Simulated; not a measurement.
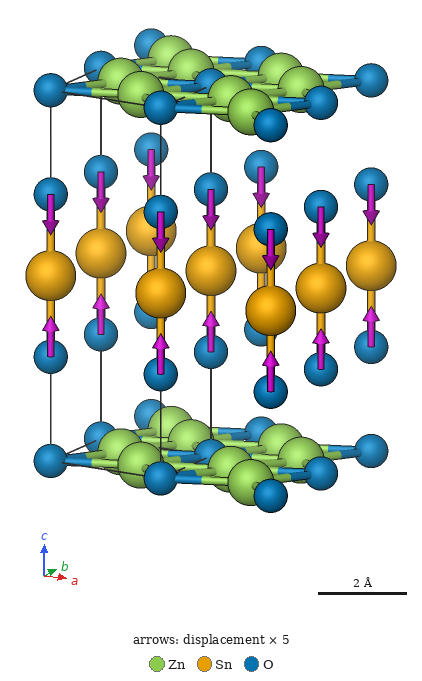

A relaxation of a crystal of Zn2SnO3 (a generated structure, set up in P6/mmm) (coarse preliminary run). The starting structure is drawn; purple arrows show the displacements (the part carried along by the change of the cell is left out), magnified 5 times.

Style: ball-and-stick. Shown: the cell of the calculation, repeated 2 × 2 × 1 with one cell outlined, slightly off an axis.

Method: DFT PBE, scalar-relativistic, plane waves, PAW. Settings: plane-wave cutoff 420 eV; k-point mesh 6 × 6 × 2; occupations gaussian; smearing width 0.1 eV; no spin polarisation; cell and atoms relaxed; force threshold 0.04 eV/Å; at most 70 steps.

What did the optimiser do to the structure, and how much energy did it gain?

After 5 accepted moves (7 points after the start) the energy has fallen by 0.894 eV per cell of the calculation. Largest force component: 0.049 eV/Å at the start, 0.0086 eV/Å at the end. The pressure goes from 11.88 to 0.10 GPa. At 2 points the geometry stayed and the basis and grid were re-selected for the new cell (energy shift of 0.143 eV per cell of the calculation at most each time). The largest moves relative to the cell, 0.19 Å, are those of O atoms. Zn and Sn stay in place. The volume changes by +29.4 %, with a = b 3.744 → 4.073 Å (+8.8 %), c 8.556 → 9.358 Å (+9.4 %). Among the contacts that change: Zn–Zn 2.162 → 2.352 Å, O–Zn 2.162 → 2.352 Å, O–Sn 1.875 → 1.859 Å. The space group stays P6/mmm (No. 191).

Limits of the set-up: without a dispersion correction the spacing of layers or molecules that only dispersion holds together is unreliable.

Cost: the PBE cell relaxation behind this (6 atoms in its input) took 45 s on one thread of Arm Neoverse V1, with a peak memory of 0.41 GiB. The command was `dft run input.yaml --threads 1 --pin off --max-ram 2560MiB --backend cpu --events-out ev --progress --plain --runs-dir out`. The host was shared, so the time is rough. The program was a development build.
